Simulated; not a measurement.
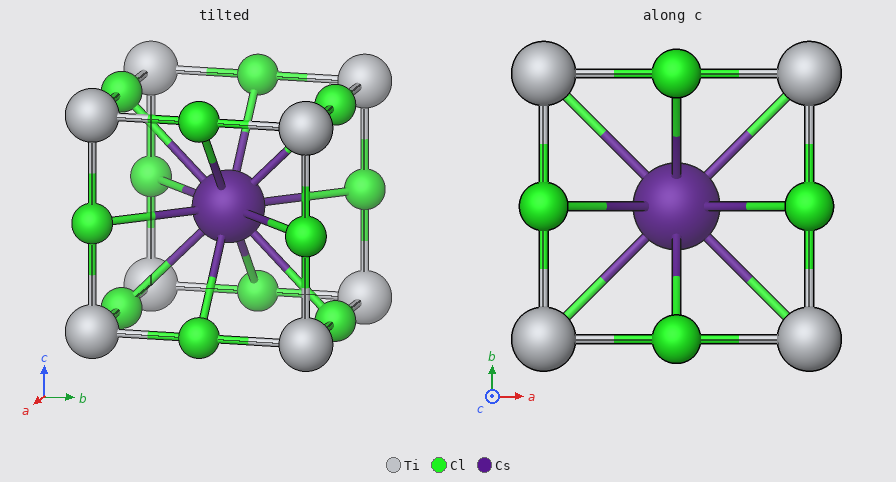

This ball-and-stick model is shown slightly off an axis and along the c axis. The edges of the conventional unit cell are marked. Cell: a = 5.15 Å, b = 5.15 Å, c = 5.15 Å, α = 90.00°, β = 90.00°, γ = 90.00°.

Note that this is a generated cell, made by putting these elements into a known structure type (the compound may or may not exist in this form), and that it hasn't been relaxed. A calculation with the program used it as input.

State composition, symmetry and coordination.

It has the composition CsTiCl₃. Space group: Pm-3m (No. 221). Lattice: primitive cubic. The arrangement is known as cubic perovskite. One cell contains 1 Cs, 1 Ti, 3 Cl, 5 atoms in all. Each Ti has six Cl in an octahedral arrangement at about 2.6 Å. Each Cl has four Cs and two Ti in a distorted octahedral arrangement (about 3.6 Å to Cs, 2.6 Å to Ti). Cs bonds to twelve Cl in a cuboctahedral arrangement at about 3.6 Å. The bonds build a three-dimensional framework.

Theory: DFT, PAW plane waves, PBEsol. Numerical settings: a cutoff energy of 420 eV, k-points about 0.26 Å⁻¹ apart, Fermi-Dirac smearing of 0.1 eV, collinear spins.

Which atoms carry magnetic moments in this run, and how do they order?

The state reached is ferromagnetic. Sizes: Ti 1.5 μB; net moment 4.0 μB in the run's cell of 10 atoms.

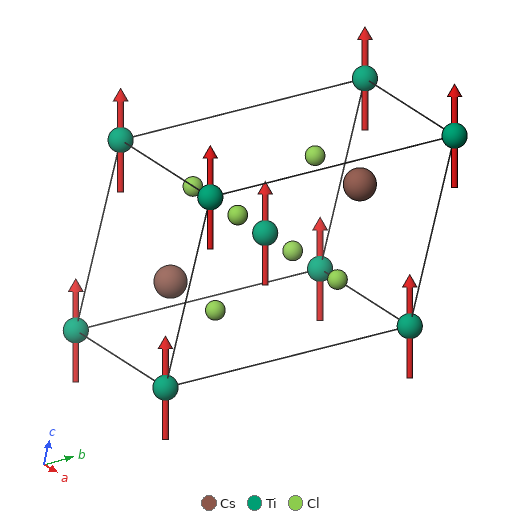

Site moments above 0.25 μB as arrows, small induced ones on non-metal atoms left out (red along the largest or up, blue against, purple across). The run's cell of 10 atoms is drawn, so axes and origin can differ from the first picture.

Is it conducting or gapped at this level?

No gap: in this calculation bands cross the Fermi level.

What are the atomic charges by Bader's partition?

Cs +0.85 e; Ti +1.47 e; Cl -0.77 e.

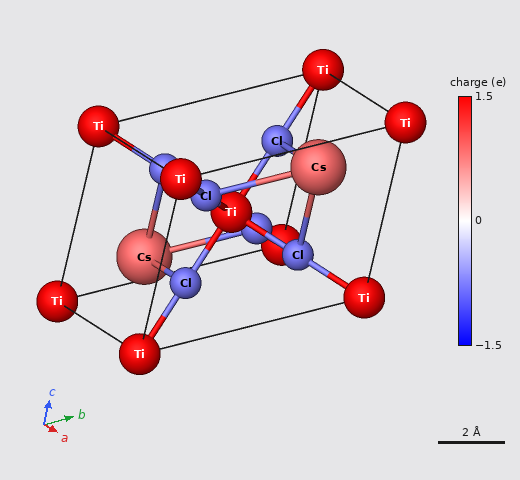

The atoms coloured by those charges. The run's cell of 10 atoms is drawn, so axes and origin can differ from the first picture.

Does the calculation find this structure at rest?

No. All forces vanish to within 0.01 eV/Å. The pressure is -2.7 GPa, so the cell would contract.

Cost: the run behind this (10 atoms in its input) took 53 s (wall time) on 2 threads (processor not recorded). The program was a development build.
